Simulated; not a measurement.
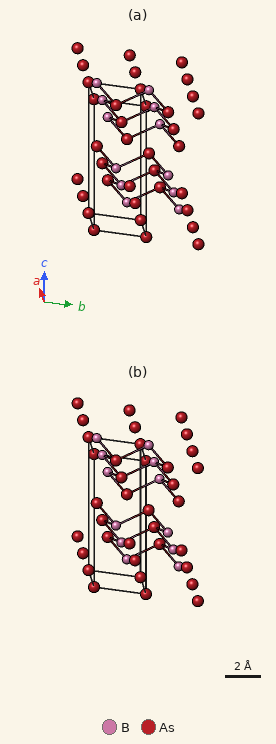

The structure of crystalline B2As3 (built on the A-type sesquioxide_164 type) before (top) and after (bottom) a relaxation, at one scale.

The picture is a ball-and-stick view of the cell of the calculation, repeated 3 × 2 × 1 with one cell outlined, seen from a free direction.

Case: A-type sesquioxide type (P-3m1, No. 164).

Level of theory: DFT r2SCAN, scalar-relativistic, plane waves, PAW. Settings: plane-wave cutoff 500 eV; k-point mesh 12 × 12 × 6; occupations gaussian; smearing width 0.1 eV; no spin polarisation; cell and atoms relaxed; force threshold 0.01 eV/Å; at most 80 steps.

**Describe what moved and what it gained.**

The largest moves relative to the cell, 0.029 Å, are those of B atoms. By element the largest moves are B 0.029 Å, As 0.023 Å. The volume changes by +0.5 %, with a = b 3.316 → 3.297 Å (−0.5 %), c 7.925 → 8.057 Å (+1.7 %). The space group stays P-3m1 (No. 164). The energy falls by 2.4 meV per atom in 5 accepted moves (7 points after the start). Largest force component: 0.12 eV/Å at the start, under 0.0001 eV/Å at the end. Pressure: −0.28 GPa at the start and 0.00 GPa at the end. The line search rejected the trial step at point 1 of the run, counted from 0. At 1 point the geometry stayed and the basis and grid were re-selected for the new cell (energy shift of less than 0.05 meV per atom at most each time). The run took 3.4 min on 1 thread of Arm Neoverse V2, with other jobs on the host, peak memory 0.66 GiB.
